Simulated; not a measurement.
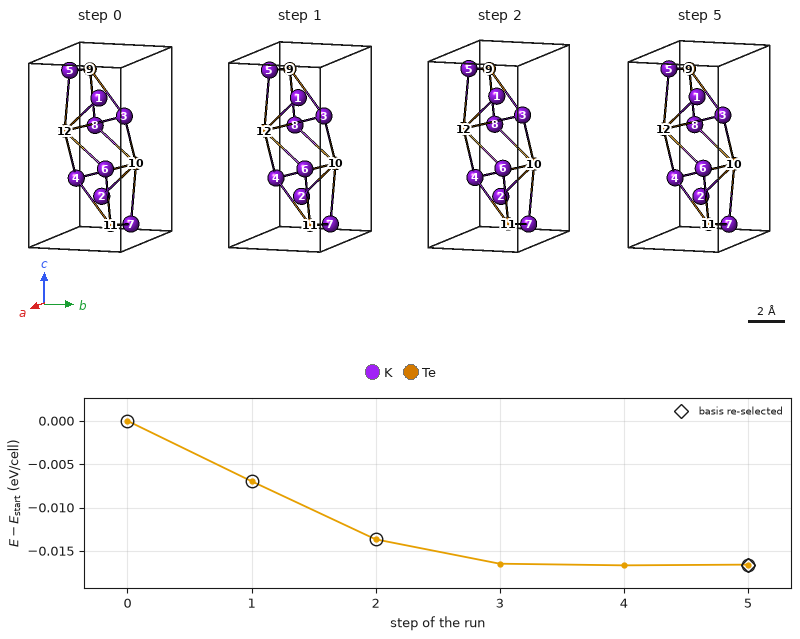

Frames of a relaxation of crystalline K$_{2}$Te (a generated structure, set up in Pnma), marked on the history of the run. The picture is a ball-and-stick view of the cell of the calculation, seen slightly off an axis.

The calculation used DFT PBE, scalar-relativistic, plane waves, PAW.

Input
```yaml
crystal:
  lattice:
    - [8.7603229898, 0.0, 0.0]
    - [0.0, 5.502780314, 0.0]
    - [0.0, 0.0, 10.5053427258]
  atoms:
    - { symbol: K, position: [0.979860938, 0.75, 0.8276384867] }
    - { symbol: K, position: [0.020139062, 0.25, 0.1723615133] }
    - { symbol: K, position: [0.479860938, 0.75, 0.6723615133] }
    - { symbol: K, position: [0.520139062, 0.25, 0.3276384867] }
    - { symbol: K, position: [0.6489388799, 0.25, 0.9280192383] }
    - { symbol: K, position: [0.8510611201, 0.75, 0.4280192383] }
    - { symbol: K, position: [0.3510611201, 0.75, 0.0719807617] }
    - { symbol: K, position: [0.1489388799, 0.25, 0.5719807617] }
    - { symbol: Te, position: [0.2493786371, 0.25, 0.8893371406] }
    - { symbol: Te, position: [0.2506213629, 0.75, 0.3893371406] }
    - { symbol: Te, position: [0.7506213629, 0.75, 0.1106628594] }
    - { symbol: Te, position: [0.7493786371, 0.25, 0.6106628594] }
basis:
  ecutwfc: 420
kpoints:
  mp_grid: { grid: [4, 6, 4] }
hamiltonian:
  xc: pbe
scf:
  occupations: { method: gaussian, width: 0.02 }
output:
  forces: true
  stress: true
  eigenvalues: true
relax:
  adjacent_minimum: "off"
  f_tol: 0.01
  max_steps: 80
  cell: { stress_tol: 0.05 }
```

Launched with:
```bash
dft run input.yaml --threads 4 --pin off --max-ram 8192MiB --backend cpu --events-out ev --progress --plain --runs-dir out
```

> What happens along the run?

The energy falls by 16.6 meV per cell of the calculation in 4 accepted moves (5 points after the start). Largest force component: 0.016 eV/Å at the start, 0.004 eV/Å at the end. The pressure goes from −0.04 to −0.01 GPa. The SCF was repeated once at an unchanged geometry on a basis and grid sized afresh for the cell, which shifted the energy by 0.1 meV per cell of the calculation at most. The largest moves relative to the cell, 0.059 Å, are those of K1, K2, K3 and K4. K4 goes roughly along +a. By element the largest moves are K 0.059 Å, Te 0.055 Å. The volume changes by −0.4 %, with a 8.760 → 8.855 Å (+1.1 %), b 5.503 → 5.376 Å (−2.3 %), c 10.505 → 10.592 Å (+0.8 %). Near-neighbour distances that change, for instance: K1–Te12 4.104 → 4.023 Å, K1–Te11 3.588 → 3.633 Å, K5–Te9 3.524 → 3.536 Å, K5–Te11 3.471 → 3.460 Å. Bond angles that change, for instance: Te11–K2–Te11 96.7° → 93.6°, Te10–K8–Te10 104.9° → 102.0°. The space group stays Pnma (No. 62). Energy changes below include the shifts from bases selected anew. From step 0 to 1: volume −0.1 %, energy −7.0 meV per cell of the calculation. From step 1 to 2: Te atoms move most (0.07 Å), volume −0.2 %, energy −6.7 meV per cell of the calculation. From step 2 to 5: Te atoms move most (0.02 Å), volume −0.1 %, energy −2.9 meV per cell of the calculation.

```csv
step,"E − E(0), meV/atom","largest force component, eV/Å","pressure, GPa","volume, Å³/atom",note
0,0.00,0.0159,-0.04,42.202,
1,-0.58,0.0181,-0.02,42.159,
2,-1.14,0.0436,-0.02,42.063,
3,-1.37,0.0096,0.00,42.024,
4,-1.39,0.0040,-0.01,42.019,
5,-1.38,0.0040,-0.01,42.019,"same geometry, new basis"
```

Timing: the PBE cell relaxation behind this (12 atoms in its input) needed 2.8 min of wall time on 4 threads of Arm Neoverse V2, with a peak memory of 1.7 GiB. The host was shared, so the time is rough. The program was a development build.
